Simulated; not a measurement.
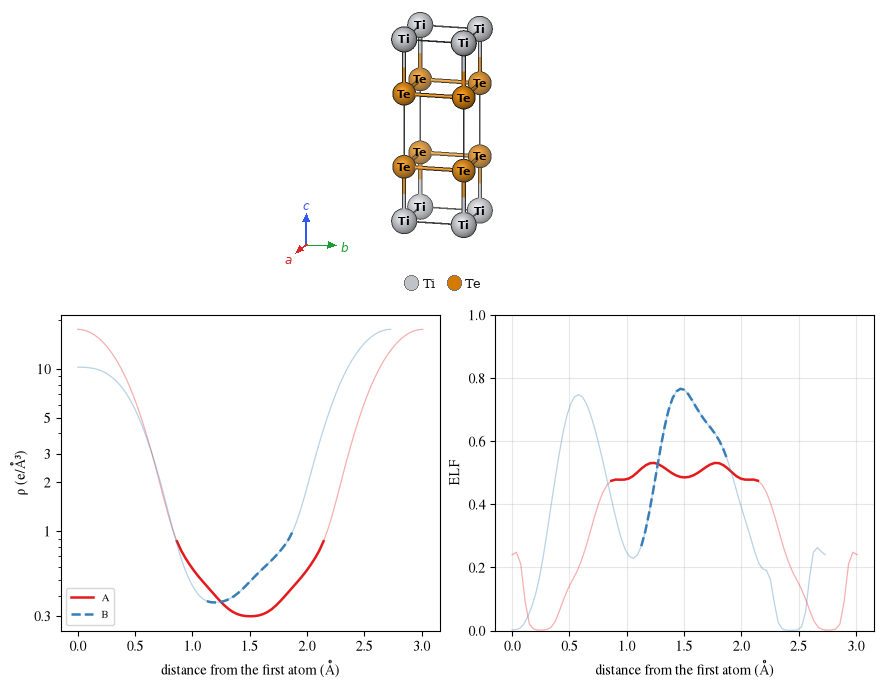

Figure 1: TiTe2. Valence pseudo-density and ELF along straight lines between neighbouring atoms. Thin, pale parts lie inside the atomic spheres. The structure is drawn too.

Space group P4/mmm; a generated structure, not necessarily the stable one.

All numbers below come from an electronic-structure code, Kohn-Sham DFT of a periodic cell, revPBE with D3(BJ), built-in PAW.

The density is the valence pseudo-density of a PAW calculation; it isn't the true density close to the nuclei.

```
Ti Te
1.0
     3.01014    0.00000    0.00000
     0.00000    3.01014    0.00000
     0.00000    0.00000    9.13662
Ti Te
1 2
Direct
  0.00000 0.00000 0.00000
  0.00000 0.00000 0.29890
  0.00000 0.00000 0.70110
```

Which curve belongs to which contact (Te–Te and Ti–Te)? The first atom named is at distance zero.

Curve A: Te–Te (3.01 Å): ρ at the midpoint is about 0.3 e/Å³; the ELF peaks at about 0.55 in the valence shell of Te, 1.2 Å from its nucleus, and is about 0.50 at the midpoint. Curve B: Ti–Te (2.73 Å): ρ is about 0.4 e/Å³ halfway; the ELF peaks at about 0.75 between the atoms.

Run time: a run of the revPBE+D3(BJ) cell relaxation behind this (3 atoms in its input) needed 8.1 s of wall time on 2 threads of AMD EPYC 9R45 (Zen 5), with a peak memory of 0.46 GiB. The host was shared with other jobs. The program was a development build.
